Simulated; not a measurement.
# Two runs on LuN

System: LuN (Fm-3m, 2 atoms in the cell).
Method of run 1: DFT, r2SCAN, plane waves, PAW, no spin polarisation.

The structure was built on a prototype by a generator. The geometry comes from this level: r2SCAN. Text and figures count atoms from 1; the logs count them from 0 in places.

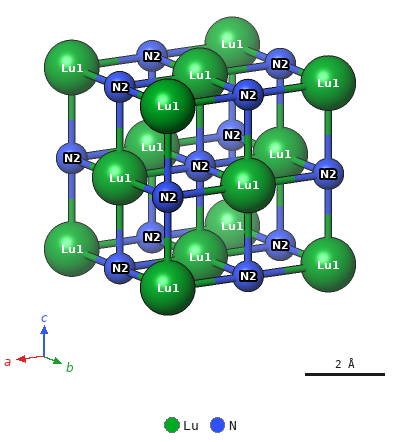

**Figure 1.** The input geometry (ball-and-stick view of the cell 4 times as large as that of the calculation, set on its symmetry axes, seen at an oblique angle; atoms are numbered from 1 in the order of the input). Near neighbours in the crystal (not all of them lie inside the picture): Lu has 6 N at 2.37 Å; N has 6 Lu at 2.37 Å.

**Input file, run 1**
```yaml
crystal:
  lattice:
    - [0.0, 2.368906398, 2.368906398]
    - [2.368906398, 0.0, 2.368906398]
    - [2.368906398, 2.368906398, 0.0]
  atoms:
    - { symbol: Lu, position: [0.0, 0.0, 0.0] }
    - { symbol: "N", position: [0.5, 0.5, 0.5] }
kpoints:
  mp_grid: { grid: [8, 8, 8] }
hamiltonian:
  xc: r2scan
scf:
  occupations: { method: fermi_dirac, width: 0.02 }
  n_extra_bands: 4
output:
  forces: true
  stress: true
  eigenvalues: true
```

Launched with:
```bash
dft run input.yaml --threads 2 --pin off --max-ram 2764MiB --backend cpu --events-out ev --progress --plain --runs-dir out
```

Hardware: 2 threads of Arm Neoverse V1, 24 GiB of memory available, shared host.

**Output, shortened to warnings, some set-up lines, iterations and results (run 1)**
```
Basis set: ecut = 500 eV, 645 PW (Γ), exchange–correlation on 100×100×100 points (64 copies of the dense FFT grid, shifted against one another)
Symmetry: 48 space group operations
k-points: 29 of 512
Initial density: superposition of atomic densities (neutral atoms: chi_scale 0, normalization atom), corrected by the library's trained network
[...]
SCF iter   1: F=—  HF=-15132.637777 eV  |F-HF|=—  |Δ(HF+E_count)|=         —  Δρ=1.30e-2  dr2=3.65e-2  dr2_τ=1.09e-1  ethr=1.77e-3  ⟨swp⟩=5.2  Hψ=3135  notcnv=0
SCF iter   2: F=—  HF=-15132.684647 eV  |F-HF|=—  |Δ(HF+E_count)|=   4.69e-2  Δρ=1.09e-2  dr2=1.66e-2  dr2_τ=3.88e-3  ethr=1.22e-4  ⟨swp⟩=3.7  Hψ=1880  notcnv=0
SCF iter   3: F=—  HF=-15132.668221 eV  |F-HF|=—  |Δ(HF+E_count)|=   1.64e-2  Δρ=4.41e-3  dr2=1.81e-3  dr2_τ=2.51e-4  ethr=5.55e-5  ⟨swp⟩=3.6  Hψ=1420  notcnv=0
SCF iter   4: F=—  HF=-15132.668283 eV  |F-HF|=—  |Δ(HF+E_count)|=   6.14e-5  Δρ=1.58e-3  dr2=4.51e-4  dr2_τ=8.63e-5  ethr=6.02e-6  ⟨swp⟩=2.9  Hψ=1229  notcnv=0
SCF iter   5: F=—  HF=-15132.668276 eV  |F-HF|=—  |Δ(HF+E_count)|=   6.24e-6  Δρ=3.63e-4  dr2=4.12e-5  dr2_τ=3.10e-6  ethr=1.50e-6  ⟨swp⟩=2.0  Hψ=834  notcnv=0
SCF iter   6: F=—  HF=-15132.668270 eV  |F-HF|=—  |Δ(HF+E_count)|=   6.16e-6  Δρ=1.72e-4  dr2=7.88e-6  dr2_τ=3.94e-7  ethr=1.37e-7  ⟨swp⟩=2.0  Hψ=629  notcnv=0
SCF iter   7: F=—  HF=-15132.668269 eV  |F-HF|=—  |Δ(HF+E_count)|=   1.33e-6  Δρ=3.58e-5  dr2=2.76e-7  dr2_τ=4.12e-8  ethr=2.63e-8  ⟨swp⟩=2.0  Hψ=909  notcnv=0
SCF iter   8: F=-15132.668269 eV  HF=-15132.668269 eV  |F-HF|=3.27e-9  |Δ(HF+E_count)|=   2.70e-8  Δρ=9.39e-6  dr2=7.92e-9  dr2_τ=1.56e-9  ethr=3.33e-10  ⟨swp⟩=6.7  Hψ=2926  …
SCF 1 converged in 8 iterations: F = -15132.668269 eV  dr2 = 7.92e-9
SCF converged after 8 iterations
Free energy (F): -15132.668269 eV
Harris-Foulkes:  -15132.668269 eV  (|F-HF|=3.27e-9)
Internal energy: -15132.668249 eV  (E = F + TS)
E sigma→0 (E₀):  -15132.668259 eV
Entropy (-TS):   -0.000020 eV (-0.010 meV/atom)
Fermi energy:    16.972746 eV
--- Per-component energies (eV) ---
  E_band       = 147.261602
  E_kinetic    = 554.704012
  E_local      = -6134.582763  (includes V_loc(G=0)·N_el)
  E_nonlocal   = 613.322885
  E_hartree    = 2565.375010
  E_xc         = -277.342677
  E_vxc        = -380.871416  (∫ρ·V_xc dr)
  E_paw        = -7511.985103  (= ΣΔE_a)
  E_vpaw       = 343.153424  (= ΣTr[D̂ρ^β])
  E_aug_tail   = 0.000038  (compensation charges beyond the density's cutoff)
  E_vtau       = 20.788314  (kinetic-family band-sum trace: ∫τ·v_τ [+ j·A + Jᵃ·Aᵃ] dr)
  E_ewald      = -4942.807610
  E_core_change = 0.647958  (= ΣΔE_core)
  E_smearing   = -0.000020  (= −TS)
  E_closure    = -0.000000  (closes the sum)
  Σ components = -15132.668269   (vs F -15132.668269, Δ=0.00e0)
--- Forces (eV/Å), atoms counted from 1 ---
  atom   1  Lu    -0.00000000    -0.00000000    -0.00000000
  atom   2  N      0.00000000     0.00000000    -0.00000000
  max |Σ_I F_I| component: 5.00e-30 eV/Å
--- Stress (GPa, compression-positive) ---
       -0.045057      -0.000000       0.000000
        0.000000      -0.045057      -0.000000
        0.000000      -0.000000      -0.045057
  P = ⅓ Tr σ = -0.0451 GPa (-0.451 kbar)
```

The input of run 2 differs as follows (lines with − go, lines with + come):
```diff
-    - [0.0, 2.368906398, 2.368906398]
-    - [2.368906398, 0.0, 2.368906398]
-    - [2.368906398, 2.368906398, 0.0]
+    - [0.0, 2.4153673385, 2.4153673385]
+    - [2.4153673385, 0.0, 2.4153673385]
+    - [2.4153673385, 2.4153673385, 0.0]
```

Predict how the results change.

With the same functional and potentials, run 2 lies 25.4 meV per atom higher. The gap on the mesh goes from 0.20 to 0.41 eV. The pressure goes from −0.05 to −9.69 GPa. The volume per atom goes from 13.29 to 14.09 Å³. The cell is scaled evenly with the atoms at fixed fractional positions, so −ΔP/Δ ln V estimates the bulk modulus midway between the two volumes: about 170 GPa. The number of SCF iterations is the same. The plane waves at Γ go from 645 to 725.

**Output, shortened to warnings, some set-up lines, iterations and results (run 2)**
```
Basis set: ecut = 500 eV, 725 PW (Γ), exchange–correlation on 100×100×100 points (64 copies of the dense FFT grid, shifted against one another)
Symmetry: 48 space group operations
k-points: 29 of 512
Initial density: superposition of atomic densities (neutral atoms: chi_scale 0, normalization atom), corrected by the library's trained network
[...]
SCF iter   1: F=—  HF=-15132.598358 eV  |F-HF|=—  |Δ(HF+E_count)|=         —  Δρ=1.22e-2  dr2=3.44e-2  dr2_τ=9.14e-2  ethr=1.77e-3  ⟨swp⟩=5.2  Hψ=3143  notcnv=0
SCF iter   2: F=—  HF=-15132.632962 eV  |F-HF|=—  |Δ(HF+E_count)|=   3.46e-2  Δρ=1.01e-2  dr2=1.45e-2  dr2_τ=3.79e-3  ethr=1.15e-4  ⟨swp⟩=3.7  Hψ=1899  notcnv=0
SCF iter   3: F=—  HF=-15132.617342 eV  |F-HF|=—  |Δ(HF+E_count)|=   1.56e-2  Δρ=4.22e-3  dr2=1.69e-3  dr2_τ=2.27e-4  ethr=4.83e-5  ⟨swp⟩=3.6  Hψ=1408  notcnv=0
SCF iter   4: F=—  HF=-15132.617466 eV  |F-HF|=—  |Δ(HF+E_count)|=   1.24e-4  Δρ=1.45e-3  dr2=5.37e-4  dr2_τ=1.02e-4  ethr=5.62e-6  ⟨swp⟩=2.7  Hψ=1210  notcnv=0
SCF iter   5: F=—  HF=-15132.617419 eV  |F-HF|=—  |Δ(HF+E_count)|=   4.72e-5  Δρ=3.50e-4  dr2=4.64e-5  dr2_τ=3.38e-6  ethr=1.79e-6  ⟨swp⟩=2.0  Hψ=845  notcnv=0
SCF iter   6: F=—  HF=-15132.617409 eV  |F-HF|=—  |Δ(HF+E_count)|=   9.22e-6  Δρ=1.40e-4  dr2=5.82e-6  dr2_τ=2.94e-7  ethr=1.55e-7  ⟨swp⟩=2.1  Hψ=737  notcnv=0
SCF iter   7: F=—  HF=-15132.617409 eV  |F-HF|=—  |Δ(HF+E_count)|=   8.62e-7  Δρ=2.86e-5  dr2=1.65e-7  dr2_τ=2.73e-8  ethr=1.94e-8  ⟨swp⟩=2.0  Hψ=943  notcnv=0
SCF iter   8: F=-15132.617409 eV  HF=-15132.617409 eV  |F-HF|=1.56e-9  |Δ(HF+E_count)|=   2.61e-8  Δρ=5.58e-6  dr2=5.31e-9  dr2_τ=4.92e-10  ethr=3.33e-10  ⟨swp⟩=5.6  Hψ=2553  …
SCF 1 converged in 8 iterations: F = -15132.617409 eV  dr2 = 5.31e-9
SCF converged after 8 iterations
Free energy (F): -15132.617409 eV
Harris-Foulkes:  -15132.617409 eV  (|F-HF|=1.56e-9)
Internal energy: -15132.617408 eV  (E = F + TS)
E sigma→0 (E₀):  -15132.617408 eV
Entropy (-TS):   -0.000000 eV (-0.000 meV/atom)
Fermi energy:    15.939114 eV
--- Per-component energies (eV) ---
  E_band       = 111.563460
  E_kinetic    = 550.748236
  E_local      = -6285.639581  (includes V_loc(G=0)·N_el)
  E_nonlocal   = 613.327232
  E_hartree    = 2623.601286
  E_xc         = -276.110773
  E_vxc        = -379.161803  (∫ρ·V_xc dr)
  E_paw        = -7511.461851  (= ΣΔE_a)
  E_vpaw       = 344.321847  (= ΣTr[D̂ρ^β])
  E_aug_tail   = 0.000028  (compensation charges beyond the density's cutoff)
  E_vtau       = 20.763373  (kinetic-family band-sum trace: ∫τ·v_τ [+ j·A + Jᵃ·Aᵃ] dr)
  E_ewald      = -4847.729943
  E_core_change = 0.647958  (= ΣΔE_core)
  E_smearing   = -0.000000  (= −TS)
  E_closure    = 0.000000  (closes the sum)
  Σ components = -15132.617409   (vs F -15132.617409, Δ=0.00e0)
--- Forces (eV/Å), atoms counted from 1 ---
  atom   1  Lu    -0.00000000     0.00000000    -0.00000000
  atom   2  N      0.00000000     0.00000000     0.00000000
  max |Σ_I F_I| component: 5.98e-30 eV/Å
--- Stress (GPa, compression-positive) ---
       -9.687253       0.000000      -0.000000
       -0.000000      -9.687253      -0.000000
        0.000000      -0.000000      -9.687253
  P = ⅓ Tr σ = -9.6873 GPa (-96.873 kbar)
```

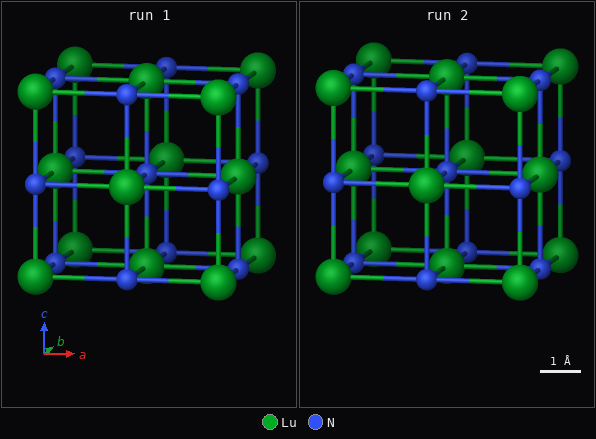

**Figure 2.** The two input geometries at one scale (ball-and-stick view of the cell 4 times as large as that of the calculation, set on its symmetry axes, seen slightly off an axis). The atoms keep their places relative to the cell (all moves are under 0.005 Å). The volume changes by +6.0 %, with a = b = c 4.738 → 4.831 Å (+2.0 %). Among the contacts that change: Lu–N 2.369 → 2.415 Å.

**The two runs side by side**

```csv
quantity,run 1,run 2
outcome,converged,converged
free energy per atom (eV),−7566.3341,−7566.3087
gap on the mesh (eV),0.20,0.41
pressure (GPa),−0.05,−9.69
volume per atom (Å³),13.29,14.09
largest force (eV/Å),0.000,0.000
SCF iterations,8,8
irreducible k-points,29,29
plane waves at Γ,645,725
wall time (shared host),1.6 s,1.9 s
```

For run 2: The cell is under a tension of 9.7 GPa at this level, so it is not at its equilibrium volume.
